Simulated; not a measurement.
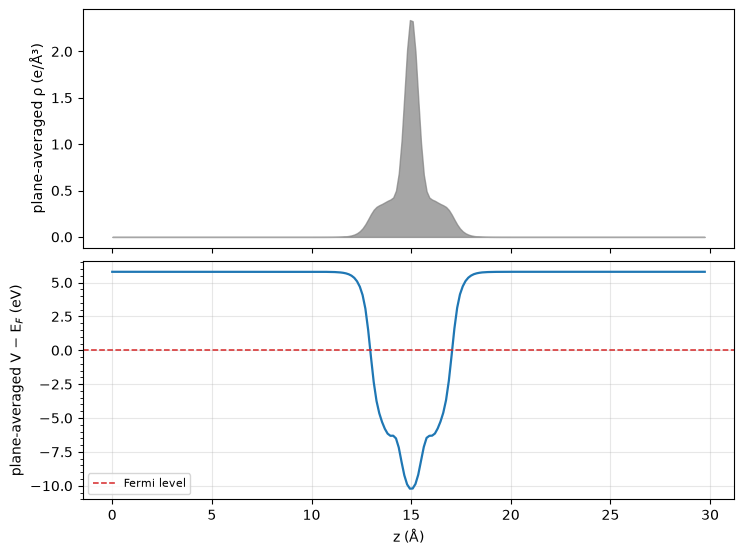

*HfS2. Plane average of the electrostatic potential (local pseudopotential plus Hartree) felt by an electron and of the valence pseudo-density across the slab.*

A structure generated by program, which may or may not match a known phase; not relaxed (largest force 0.3 eV/Å).

The calculation used an electronic-structure code, DFT PBEsol, scalar-relativistic, plane waves, PAW.

The density is the valence pseudo-density of a PAW calculation; it isn't the true density close to the nuclei.

> How far above the Fermi level of the calculation is the vacuum level?

5.8 eV. The slab has a gap, so the Fermi level lies inside it and this isn't a work function in the metallic sense.

> What are the slab's thickness and the vacuum gap?

The outermost nuclei are 2.9 Å apart, in 3 atomic planes; the empty part of the cell is 27.0 Å wide.

Run time: the PBEsol single point behind this (3 atoms in its input) needed 58 s on one thread of Arm Neoverse V2, with a peak memory of 0.57 GiB. The host was shared with other jobs. The program was a development build.
